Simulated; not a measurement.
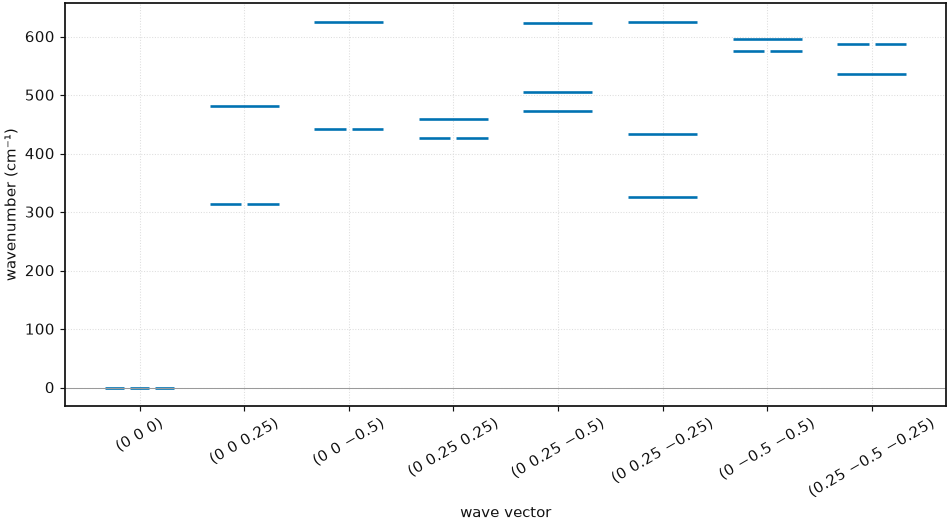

The picture above shows the phonon frequencies at several wave vectors (in fractions of the reciprocal vectors of the given cell) for Be, space group Fm-3m (No. 225). Imaginary frequencies are drawn as negative.

The given structure:
```yaml
crystal:
  lattice:
    - [0.00000, 1.58005, 1.58005]
    - [1.58005, 0.00000, 1.58005]
    - [1.58005, 1.58005, 0.00000]
  atoms:
    - { symbol: Be, position: [0.00000, 0.00000, 0.00000] }
```

Method: harmonic phonon frequencies at the irreducible points of a q mesh with atoms at rest in the given cell, q in fractions of the reciprocal cell vectors, no long-range term at q = 0, imaginary frequencies are negative, the first points where there are many; plane waves with PAW datasets. Level: PBE, no spin polarisation.

wave cutoff 420 eV; k mesh 32×32×32; occupations Fermi–Dirac; smearing width 0.15 eV; pressure 0 GPa; phonon method linear response; q mesh 4×4×4.

**Are there unstable modes?**

No frequency is imaginary, so the structure is stable to these displacements at the wave vectors computed.

**Where does the highest mode lie?**

The highest mode among the wave vectors computed lies at 625.4 cm⁻¹, at (0 0.25 −0.25).

Caveats: metal sensitive to the k mesh.

Timing: the PBE phonon run behind this took 11 min (wall time) on one thread of Arm Neoverse V1, with a peak memory of 2.4 GiB. The command was `dft run input.yaml --threads 1 --pin off --max-ram 2560MiB --backend cpu --events-out ev --progress --plain --runs-dir out`. The host was shared with other jobs. The program was a development build.
